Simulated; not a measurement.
**SiO2: field-gradient calculation (part 2 of 2)**

Continued. System: SiO2 (36 atoms in the cell). Method: DFT, PBE, plane waves, PAW, no spin polarisation; cutoff 420 eV, 3×3×3 k-mesh, Fermi–Dirac smearing of 0.02 eV.

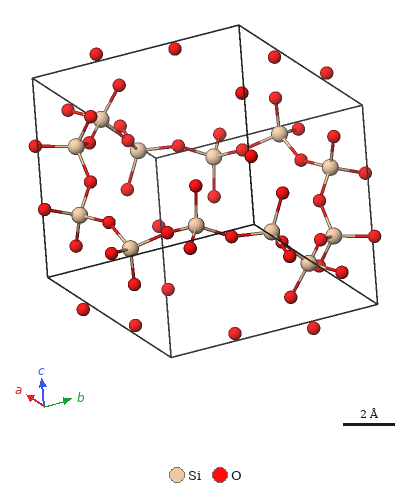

**Figure 1.** The input geometry (ball-and-stick view of the cell of the calculation, seen at an oblique angle).

**Output, continued**
```
            electrostatic potential = -614.574337 V   contact ρ = 2153.362923 e/Å³
  atom  30  O  V_zz =    +9.585333   η = 0.1759   by run symmetry: allowed   C_q = -5.9287 MHz
            electrostatic potential = -614.574337 V   contact ρ = 2153.362923 e/Å³
  atom  31  O  V_zz =    +9.290839   η = 0.2382   by run symmetry: allowed   C_q = -5.7466 MHz
            electrostatic potential = -614.590813 V   contact ρ = 2153.634932 e/Å³
  atom  32  O  V_zz =    +9.290839   η = 0.2382   by run symmetry: allowed   C_q = -5.7466 MHz
            electrostatic potential = -614.590813 V   contact ρ = 2153.634932 e/Å³
  atom  33  O  V_zz =    +9.290839   η = 0.2382   by run symmetry: allowed   C_q = -5.7466 MHz
            electrostatic potential = -614.590813 V   contact ρ = 2153.634932 e/Å³
  atom  34  O  V_zz =    +9.290839   η = 0.2382   by run symmetry: allowed   C_q = -5.7466 MHz
            electrostatic potential = -614.590813 V   contact ρ = 2153.634932 e/Å³
  atom  35  O  V_zz =    +9.290839   η = 0.2382   by run symmetry: allowed   C_q = -5.7466 MHz
            electrostatic potential = -614.590813 V   contact ρ = 2153.634932 e/Å³
  atom  36  O  V_zz =    +9.290839   η = 0.2382   by run symmetry: allowed   C_q = -5.7466 MHz
            electrostatic potential = -614.590813 V   contact ρ = 2153.634932 e/Å³
--- Band table (eV; the first three rows and the last of 6) ---
  k-point 0: bands = ["-21.2082", "-20.7230", "-20.7230", "-20.5732", "-20.5732", "-20.2839", "-20.2812", "-20.0618", "-20.0618", "-19.8618", "-19.8618", "-19.2077", "-19.1974", "-19.1831", "-19.1831", "-19.1720", "-19.1710", "-19.1710", "-19.1604", "-19.1600", "-19.1600", "-19.1502", "-19.1420", "-19.1420", "-11.3828", "-10.1596", "-10.1596", "-9.6427", "-9.6427", "-9.4583", "-9.3977", "-8.6293", "-8.6293", "-8.3008", "-8.3008", "-7.4635", "-7.3702", "-7.3702", "-7.3112", "-7.3112", "-7.0019", "-6.9417", "-6.8688", "-6.8688", "-6.8588", "-6.8588", "-6.8313", "-6.1200", "-5.4765", "-5.1805", "-5.1805", "-5.0901", "-5.0901", "-5.0398", "-4.9561", "-4.7514", "-4.7514", "-4.3491", "-4.1773", "-4.1330", "-4.1330", "-3.9590", "-3.9590", "-3.7509", "-3.7340", "-3.7340", "-3.6764", "-3.6383", "-3.6383", "-3.5946", "-3.5946", "-3.4508", "-3.3726", "-3.3726", "-3.3456", "-3.3456", "-3.2905", "-3.2837", "-3.1519", "-3.1266", "-3.1266", "-3.1098", "-3.1098", "-2.9610", "-2.9197", "-2.9197", "-2.7756", "-2.7337", "-2.3851", "-2.3851", "-2.1398", "-2.1398", "-1.9996", "-1.9903", "-1.9903", "-1.9734", "3.8395", "5.9499", "5.9679", "5.9679", "6.0935", "6.0935", "6.2110", "6.6641", "6.7557", "6.9628", "6.9628", "7.2046", "7.2046", "7.3221", "7.3221", "7.4082", "7.5254", "7.5254", "7.6340", "7.6517", "7.6517", "7.7936", "7.8846", "7.8846", "8.1942", "8.3256", "8.3256", "8.6107", "8.6805", "8.7131", "8.7992", "8.7992", "8.9834", "8.9834", "9.2721", "9.2721"]
  k-point 1: bands = ["-21.1538", "-20.9075", "-20.6674", "-20.5728", "-20.4482", "-20.3924", "-20.2061", "-20.1494", "-20.0625", "-19.9344", "-19.6175", "-19.2510", "-19.2026", "-19.1968", "-19.1908", "-19.1822", "-19.1818", "-19.1725", "-19.1630", "-19.1611", "-19.1578", "-19.1537", "-19.1480", "-19.1442", "-11.2045", "-10.5609", "-10.0038", "-9.6863", "-9.6389", "-9.5292", "-9.0932", "-8.9638", "-8.5929", "-8.3859", "-7.9529", "-7.4906", "-7.4050", "-7.3951", "-7.2720", "-7.2469", "-7.1332", "-7.0493", "-6.9747", "-6.8758", "-6.8494", "-6.8124", "-6.5153", "-6.2238", "-5.4238", "-5.2561", "-5.1882", "-5.0781", "-5.0730", "-5.0275", "-4.9062", "-4.7814", "-4.7686", "-4.3214", "-4.2176", "-4.1917", "-4.0657", "-3.9279", "-3.8595", "-3.8414", "-3.7675", "-3.7313", "-3.6743", "-3.6223", "-3.6203", "-3.5870", "-3.5760", "-3.4925", "-3.4518", "-3.4443", "-3.3713", "-3.3475", "-3.3039", "-3.2459", "-3.2152", "-3.1769", "-3.1403", "-3.0938", "-3.0690", "-3.0043", "-2.9401", "-2.7973", "-2.7690", "-2.5377", "-2.4018", "-2.3133", "-2.2082", "-2.1314", "-2.0693", "-2.0268", "-1.9884", "-1.9776", "4.1026", "5.0380", "6.0656", "6.0990", "6.2569", "6.2758", "6.5499", "6.5631", "6.8221", "6.8486", "6.9711", "7.1233", "7.2124", "7.3396", "7.3813", "7.4170", "7.5049", "7.5290", "7.5777", "7.6205", "7.7724", "7.8313", "7.9327", "8.0110", "8.2189", "8.2998", "8.3372", "8.5411", "8.6103", "8.6600", "8.7334", "8.7843", "8.8013", "8.9604", "9.1069", "9.1303"]
  k-point 2: bands = ["-21.0877", "-20.9463", "-20.7908", "-20.5491", "-20.3919", "-20.3067", "-20.3050", "-20.2318", "-20.0392", "-19.7797", "-19.5707", "-19.3633", "-19.2042", "-19.1977", "-19.1877", "-19.1852", "-19.1787", "-19.1777", "-19.1641", "-19.1600", "-19.1569", "-19.1505", "-19.1490", "-19.1476", "-11.0050", "-10.6254", "-10.2316", "-9.9134", "-9.3946", "-9.3455", "-9.1883", "-9.1218", "-8.7004", "-8.1397", "-7.7987", "-7.4962", "-7.4310", "-7.3831", "-7.3186", "-7.1986", "-7.1685", "-7.1341", "-7.0808", "-6.9941", "-6.7302", "-6.6375", "-6.4988", "-6.2948", "-5.3935", "-5.2694", "-5.1889", "-5.0778", "-5.0503", "-5.0219", "-4.8803", "-4.8674", "-4.7317", "-4.3254", "-4.2289", "-4.2044", "-4.0554", "-3.9929", "-3.7955", "-3.7845", "-3.7698", "-3.7247", "-3.7022", "-3.6370", "-3.5921", "-3.5865", "-3.5497", "-3.5175", "-3.5158", "-3.4815", "-3.4099", "-3.3846", "-3.3330", "-3.2575", "-3.2003", "-3.1801", "-3.1638", "-3.0595", "-3.0541", "-2.9230", "-2.9142", "-2.8356", "-2.7766", "-2.4377", "-2.3681", "-2.2784", "-2.2345", "-2.1758", "-2.0908", "-2.0905", "-1.9787", "-1.9722", "4.3942", "5.0357", "5.3088", "6.0404", "6.1824", "6.4284", "6.6731", "6.7856", "6.8535", "6.8757", "7.1135", "7.1450", "7.2602", "7.2777", "7.3917", "7.3961", "7.4326", "7.6525", "7.6722", "7.7790", "7.7931", "7.9062", "8.0546", "8.1096", "8.1477", "8.2373", "8.3473", "8.3507", "8.4614", "8.5934", "8.6569", "8.6574", "8.7831", "8.9252", "8.9414", "8.9425"]
  k-point 5: bands = ["-21.0501", "-20.9108", "-20.7882", "-20.6799", "-20.4961", "-20.4552", "-20.1523", "-20.0803", "-19.9050", "-19.7716", "-19.6477", "-19.4284", "-19.2093", "-19.1968", "-19.1861", "-19.1833", "-19.1818", "-19.1782", "-19.1624", "-19.1578", "-19.1546", "-19.1525", "-19.1514", "-19.1457", "-10.8682", "-10.4632", "-10.3352", "-10.0088", "-9.8004", "-9.5650", "-8.9983", "-8.9557", "-8.4684", "-8.1360", "-7.7225", "-7.5019", "-7.4942", "-7.3719", "-7.3529", "-7.3480", "-7.1899", "-7.0972", "-7.0244", "-6.9036", "-6.8224", "-6.5522", "-6.4412", "-6.3844", "-5.3705", "-5.2826", "-5.1781", "-5.1049", "-5.0027", "-4.9938", "-4.9378", "-4.8953", "-4.6605", "-4.3206", "-4.2637", "-4.2406", "-4.0540", "-3.9634", "-3.8581", "-3.7785", "-3.7571", "-3.7439", "-3.6419", "-3.6374", "-3.5990", "-3.5776", "-3.5610", "-3.5299", "-3.5196", "-3.4995", "-3.4977", "-3.3821", "-3.3667", "-3.2453", "-3.1880", "-3.1397", "-3.1280", "-3.0932", "-3.0036", "-2.9529", "-2.9085", "-2.8179", "-2.7540", "-2.4118", "-2.3658", "-2.2707", "-2.2420", "-2.1929", "-2.1669", "-2.0804", "-1.9773", "-1.9425", "4.5706", "5.2606", "5.4520", "5.6201", "6.0078", "6.0082", "6.3149", "6.5915", "7.0282", "7.1473", "7.2696", "7.2729", "7.4098", "7.4409", "7.4951", "7.5434", "7.5948", "7.6149", "7.6395", "7.8336", "7.8762", "8.0006", "8.0475", "8.0490", "8.1742", "8.2351", "8.2600", "8.3511", "8.5116", "8.5711", "8.5719", "8.7456", "8.7927", "8.8195", "8.8842", "8.9122"]
--- Löwdin populations: 36 sites ---
  site symbol       q [e]
     0     Si      2.1927
     1     Si      2.1927
     2     Si      2.1927
     3     Si      2.1927
     4     Si      2.1927
     5     Si      2.1927
     6     Si      2.1927
     7     Si      2.1927
     8     Si      2.1927
     9     Si      2.1927
    10     Si      2.1927
    11     Si      2.1927
    12      O      6.7965
    13      O      6.7965
    14      O      6.7965
    15      O      6.7965
    16      O      6.7965
    17      O      6.7965
    18      O      6.8017
    19      O      6.8017
    20      O      6.8017
    21      O      6.8017
    22      O      6.8017
    23      O      6.8017
    24      O      6.7886
    25      O      6.7886
    26      O      6.7886
    27      O      6.7886
    28      O      6.7886
    29      O      6.7886
    30      O      6.7846
    31      O      6.7846
    32      O      6.7846
    33      O      6.7846
    34      O      6.7846
    35      O      6.7846
  spilling = 0.013850 (of n_electrons = 192.000000)
```

**File populations.tsv**
```
# site	symbol	l	j	q
# orbitals = lowdin
# n_electrons = 192.000000
# spilling = 0.013850
0	Si	0_3S	-	0.688084
0	Si	1_3P	-	1.504594
1	Si	0_3S	-	0.688084
1	Si	1_3P	-	1.504594
2	Si	0_3S	-	0.688084
2	Si	1_3P	-	1.504594
3	Si	0_3S	-	0.688084
3	Si	1_3P	-	1.504594
4	Si	0_3S	-	0.688084
4	Si	1_3P	-	1.504594
5	Si	0_3S	-	0.688084
5	Si	1_3P	-	1.504594
6	Si	0_3S	-	0.688084
6	Si	1_3P	-	1.504594
7	Si	0_3S	-	0.688084
7	Si	1_3P	-	1.504594
8	Si	0_3S	-	0.688084
8	Si	1_3P	-	1.504594
9	Si	0_3S	-	0.688084
9	Si	1_3P	-	1.504594
10	Si	0_3S	-	0.688084
10	Si	1_3P	-	1.504594
11	Si	0_3S	-	0.688084
11	Si	1_3P	-	1.504594
12	O	0_2S	-	1.606938
12	O	1_2P	-	5.189568
13	O	0_2S	-	1.606938
13	O	1_2P	-	5.189568
14	O	0_2S	-	1.606938
14	O	1_2P	-	5.189568
15	O	0_2S	-	1.606938
15	O	1_2P	-	5.189568
16	O	0_2S	-	1.606938
16	O	1_2P	-	5.189568
17	O	0_2S	-	1.606938
17	O	1_2P	-	5.189568
18	O	0_2S	-	1.607689
18	O	1_2P	-	5.194054
19	O	0_2S	-	1.607689
19	O	1_2P	-	5.194054
20	O	0_2S	-	1.607689
20	O	1_2P	-	5.194054
21	O	0_2S	-	1.607689
21	O	1_2P	-	5.194054
22	O	0_2S	-	1.607689
22	O	1_2P	-	5.194054
23	O	0_2S	-	1.607689
23	O	1_2P	-	5.194054
24	O	0_2S	-	1.595267
24	O	1_2P	-	5.193326
25	O	0_2S	-	1.595267
25	O	1_2P	-	5.193326
26	O	0_2S	-	1.595267
26	O	1_2P	-	5.193326
27	O	0_2S	-	1.595267
27	O	1_2P	-	5.193326
28	O	0_2S	-	1.595267
28	O	1_2P	-	5.193326
29	O	0_2S	-	1.595267
29	O	1_2P	-	5.193326
30	O	0_2S	-	1.601387
30	O	1_2P	-	5.183226
31	O	0_2S	-	1.601387
31	O	1_2P	-	5.183226
32	O	0_2S	-	1.601387
32	O	1_2P	-	5.183226
33	O	0_2S	-	1.601387
33	O	1_2P	-	5.183226
34	O	0_2S	-	1.601387
34	O	1_2P	-	5.183226
35	O	0_2S	-	1.601387
35	O	1_2P	-	5.183226
```

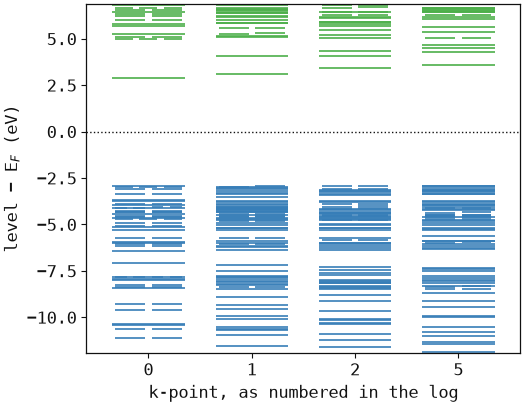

**Figure 2.** Kohn–Sham levels near the Fermi level (dotted) at the few k-points that the log prints; levels within 0.02 eV of each other stand side by side. Among these points the highest filled and lowest empty levels are 5.78 eV apart, which is the gap on the mesh.

**Summary**

```csv
quantity,value
outcome,converged
space group (tolerance 0.01 Å),R-3m (166)
electrons treated,192
free energy,−21288.7485 eV
Fermi energy,0.975 eV
gap on the k-point mesh,5.78 eV
pressure,1.55 GPa
field gradient V_zz (10²¹ V/m²),"Si 0.85, Si 0.85, Si 0.85, Si 0.85, Si 0.85, Si 0.85, Si 0.85, Si 0.85 (the first 8 of 36 sites)"
largest force (length of the vector),0.009 eV/Å
wall time,18 s (CPU time 69 s)
peak memory,2.6 GiB
```

**Notes**

Settings noted for this run: scf.lower_state_search = "standard".

Hardware used: 4 threads of Arm Neoverse V2. The host was shared with other jobs. The program was a development build.
